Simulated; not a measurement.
System: ZnCdSe$_{2}$ (ordered alloy on zincblende lattice), space group R3m, 4 atoms in the primitive cell, relaxed with r2SCAN.

```xyz
4
Lattice="2.0794 1.2006 6.8632 -2.0794 1.2006 6.8632 0.0000 -2.4011 6.8632" Properties=species:S:1:pos:R:3 pbc="T T T"
Zn    2.0794    1.2006    6.8715
Cd    0.0000    0.0000   10.2571
Se    0.0000    0.0000    7.6130
Se    0.0000    0.0000   18.1532
```

Level of theory: PBE, built-in PAW set, no spin polarisation, no spin-orbit coupling, 8×8×8 k mesh, 420 eV cutoff, Fermi-Dirac smearing of 0.02 eV.

Predict the main features of the band structure and density of states. The path is Γ–T–H2|H0–L–Γ–S0|S2–F–Γ.

The bands leave a gap. The gap along this path is 0.69 eV and direct: both edges lie at Γ. Two bands meet at the valence-band top at Γ: it is doubly degenerate (spin aside). The next level lies only 0.19 eV lower. The direct gaps are 0.69 eV at Γ, 2.27 eV at T and 3.04 eV at F.

Spin-orbit coupling is left out, which matters for Se. LDA, GGA and most meta-GGA functionals understate gaps. The cell was built by a generator and needn't be a form met in nature. In reduced coordinates of the cell that was run, L is (0.5, 0, 0) and F is (0.5, 0.5, 0).

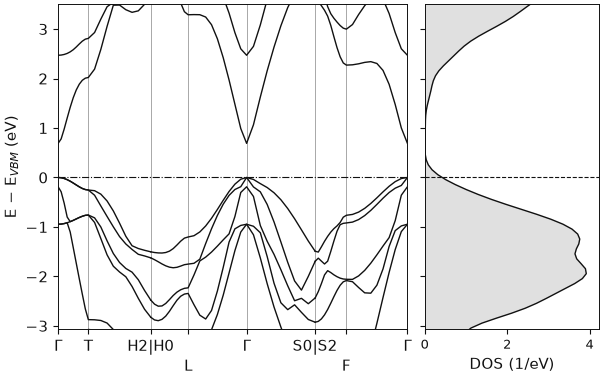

Band structure and density of states. Energies are counted from the top of the valence band. The DOS curve is built from the levels of the k mesh with Gaussians 0.55 eV wide, which also blur the band edges; ripples of that width can come from the mesh.

Run time: the PBE band structure behind this (4 atoms in its input) took 37 s on 2 threads (processor not recorded). Command: `dft run input.yaml --threads 2 --pin off --max-ram 2211MiB --backend cpu --events-out ev --progress --plain --runs-dir out`. The program was a development build.
